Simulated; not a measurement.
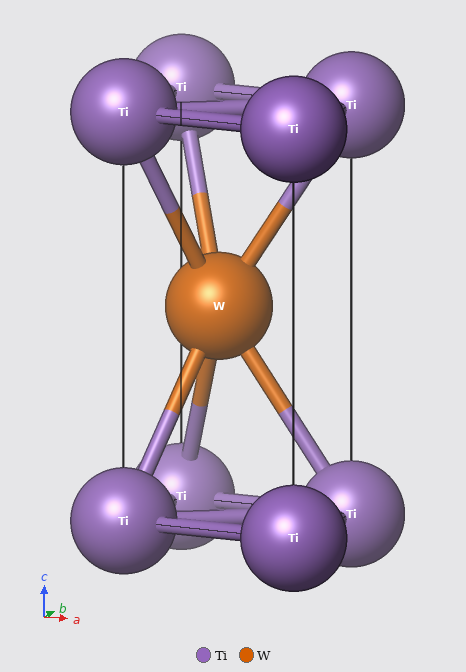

Ball-and-stick drawing of the structure, looking slightly off an axis. Lines trace the edges of the conventional unit cell. Cell: a = 2.81 Å, b = 2.81 Å, c = 4.87 Å, α = 90.00°, β = 90.00°, γ = 120.00°.

Its origin is a structure type filled with these elements by a generator (whether the compound takes this form wasn't checked). Earlier steps of the study may have refined or changed the cell and positions. It was run through an electronic-structure code as a DFT input.

Question: What can be read from this drawing?

Answer: The stoichiometry is TiW. It is primitive hexagonal, space group P-6m2 (No. 187). It has 2 atoms to the cell (1 Ti, 1 W). Around each Ti lie six Ti and six W in an anticuboctahedral arrangement (about 2.8 Å to Ti, 2.9 Å to W). W bonds to six Ti and six W in an anticuboctahedral arrangement (about 2.9 Å to Ti, 2.8 Å to W). The bonds build a three-dimensional framework.

The calculation used DFT PBE, scalar-relativistic, plane waves, PAW, with a cutoff energy of 420 eV, a 24×24×12 k-point mesh, Gaussian smearing of 0.1 eV, no spin polarisation.

Question: What does the calculation say: metal or gapped?

Answer: A metal: bands cross the Fermi level.

Question: Predict the Bader charges.

Answer: Ti +0.72 e; W -0.72 e.

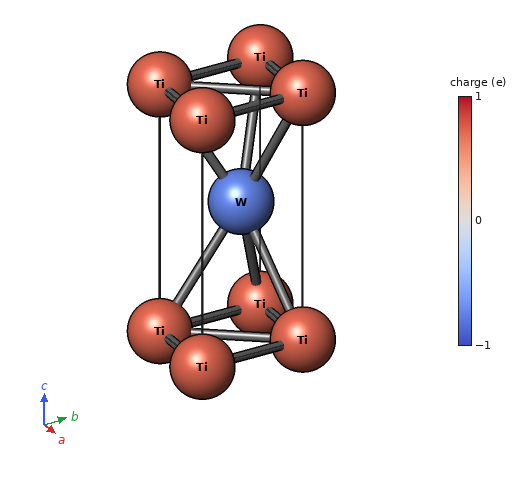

The atoms coloured by those charges. The run's cell of 2 atoms is drawn.

Question: Does the calculation find this structure at rest?

Answer: Yes. All forces vanish to within 0.01 eV/Å. The pressure is 0.0 GPa, close to zero.

Run time: the PBE single point behind this (2 atoms in its input) took 86 s of wall time on one thread of Intel Xeon at 2.7 GHz, with a peak memory of 0.58 GiB. The command was `dft run input.yaml --threads 1 --pin off --max-ram 2560MiB --backend cpu --events-out ev --progress --plain --runs-dir out`. The host was shared, and the program was a development build.
